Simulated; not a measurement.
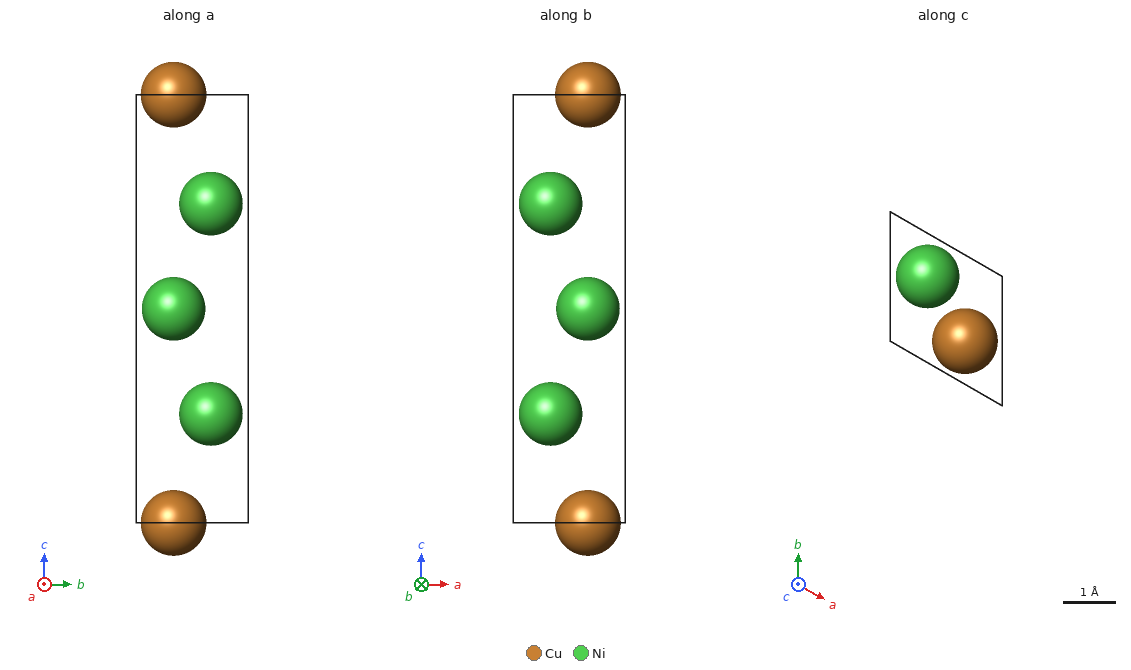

Spheres-only representation of a periodic structure, projected along the a axis, along the b axis and along the c axis. The frame is the conventional unit cell; atoms at its boundary are shown with their periodic copies.

Lattice parameters: a = 2.4964 Å, b = 2.4964 Å, c = 8.2635 Å, α = 90.000°, β = 90.000°, γ = 120.000°.

### Give the structure in the form of a CIF with its space group and independent sites, with free fractional coordinates to two decimals.

```cif
data_structure
_symmetry_space_group_name_H-M 'P -6 m 2'
_symmetry_Int_Tables_number 187
_cell_length_a 2.4964
_cell_length_b 2.4964
_cell_length_c 8.2635
_cell_angle_alpha 90.000
_cell_angle_beta 90.000
_cell_angle_gamma 120.000
_cell_volume 44.60
loop_
_atom_site_label
_atom_site_type_symbol
_atom_site_symmetry_multiplicity
_atom_site_Wyckoff_symbol
_atom_site_fract_x
_atom_site_fract_y
_atom_site_fract_z
_atom_site_occupancy
Cu1 Cu 1 e 0.6667 0.3333 0.00 1
Ni1 Ni 2 h 0.3333 0.6667 0.75 1
Ni2 Ni 1 f 0.6667 0.3333 0.50 1
```

Provenance: a structure type filled with these elements by a generator (whether the compound takes this form wasn't checked). It is drawn as it came out of a relaxation with DFT PBE, scalar-relativistic, plane waves, PAW.

Run time: the PBE cell relaxation behind this (4 atoms in its input) needed 3.9 min of wall time on 4 threads of Intel Xeon at 2.7 GHz, with a peak memory of 1.2 GiB. Command: `dft run input.yaml --threads 4 --pin off --max-ram 8192MiB --backend cpu --events-out ev --progress --plain --runs-dir out`. The host was shared with other jobs. The program was a development build.
